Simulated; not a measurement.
System: MgS, space group P6_3/mmc (No. 194) (cell built by us, not taken from a database).

The given structure:
```cif
data_structure
_symmetry_space_group_name_H-M 'P 1'
_symmetry_Int_Tables_number 1
_cell_length_a 4.2911
_cell_length_b 4.2911
_cell_length_c 5.2557
_cell_angle_alpha 90.000
_cell_angle_beta 90.000
_cell_angle_gamma 120.000
_cell_volume 83.81
loop_
_atom_site_label
_atom_site_type_symbol
_atom_site_fract_x
_atom_site_fract_y
_atom_site_fract_z
_atom_site_occupancy
Mg1 Mg 0.33333 0.66667 0.25000 1
Mg2 Mg 0.66667 0.33333 0.75000 1
S1 S 0.66667 0.33333 0.25000 1
S2 S 0.33333 0.66667 0.75000 1
```

Computed with an electronic-structure code: perturbation theory at the zone centre of a relaxed insulator, optical modes (intensities summed over a level), dielectric tensors and Born charges, a negative frequency is imaginary, spin-unpolarised plane waves. Level: PBEsol.

| setting | value |
| --- | --- |
| periodic directions | 3 |
| potentials | PAW |
| wave cutoff | 420 eV |
| k mesh | 6×6×4 |

Predict the infrared spectrum of the zone-centre phonons.

The strongest infrared line is at 328.9 cm⁻¹, followed by 186.8 (80 % of it).

| frequency (cm⁻¹) | degeneracy | infrared ((debye/Å)²/amu) |
| --- | --- | --- |
| 127.3 | 2 | 0 |
| 158.3 | 1 | 0 |
| 186.8 | 1 | 19.2 |
| 286.1 | 1 | 0 |
| 328.9 | 2 | 24 |
| 330.1 | 2 | 0 |

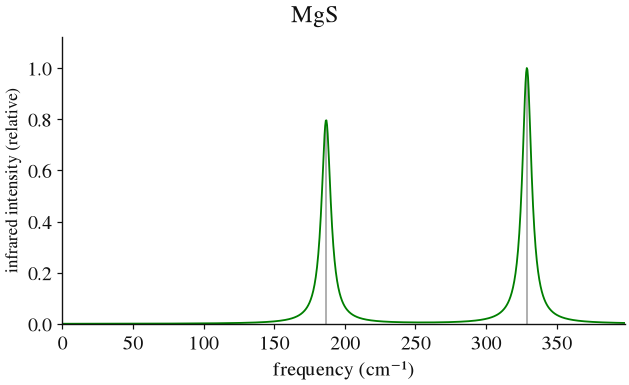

Lines are broadened by Lorentzians of 8 cm⁻¹ full width; the spectrum is scaled to its strongest line. These are zero-field (TO) frequencies; inactive modes don't show.

Limits of the calculation: response not fully shown to be converged on the k mesh.

Run time: the PBEsol phonon run behind this took 2.1 min of wall time on 2 threads of Intel Xeon at 2.5 GHz (Skylake/Cascade Lake), with a peak memory of 0.66 GiB. Command: `dft run input.yaml --threads 2 --pin off --max-ram 2211MiB --backend cpu --events-out ev --progress --plain --runs-dir out`. The host was shared, so the time is rough. The program was a development build.
